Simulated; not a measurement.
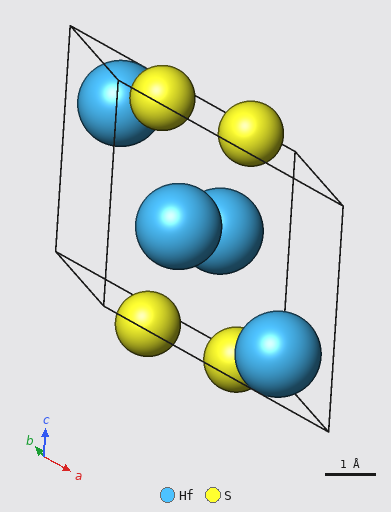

The image is a spheres-only drawing of a crystal, viewed slightly off an axis. One simulation cell is outlined, and atoms on its boundary appear in each equivalent place.

```xyz
6
Lattice="-3.0773 3.0773 2.8683 3.0773 -3.0773 2.8683 3.0773 3.0773 -2.8683" Properties=species:S:1:pos:R:3 pbc="T T T"
Hf    4.0869    1.0096    0.0000
Hf    2.0677    1.0096    2.8683
Hf   -1.0096    2.0677    2.8683
Hf    1.0096    2.0677    0.0000
S     3.0773    3.0773    1.4341
S     3.0773    3.0773   -1.4341
```

Results below were computed with an electronic-structure code, DFT PBE, scalar-relativistic, plane waves, PAW; the settings were a basis cut at 420 eV, k-grid 10×10×10, Gaussian smearing of 0.1 eV, no spin polarisation.

How charged are the atoms, by the Bader scheme?

Hf +0.76 e; S -1.53 e.

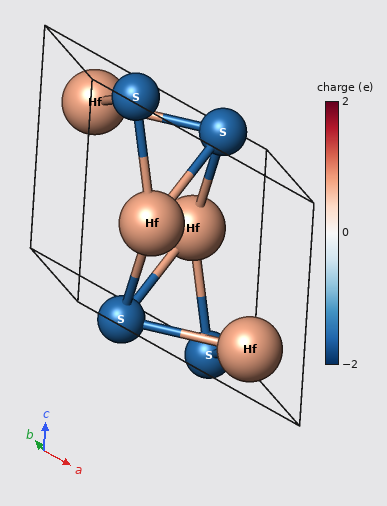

The atoms coloured by those charges.

The initial geometry was a structure type filled with these elements by a generator (whether the compound takes this form wasn't checked). Earlier steps of the study, as a rule a relaxation of our own, may have changed the cell and positions, so they can lie some per cent off the listed ones. The program was used for an electronic-structure calculation on it.

The PBE single point behind this (6 atoms in its input) took 1.9 min on one thread of Intel Xeon Platinum 8488C (Sapphire Rapids), with a peak memory of 1.1 GiB. Command: `dft run input.yaml --threads 1 --pin off --max-ram 2560MiB --backend cpu --events-out ev --progress --plain --runs-dir out`. The host was shared with other jobs. The program was a development build.
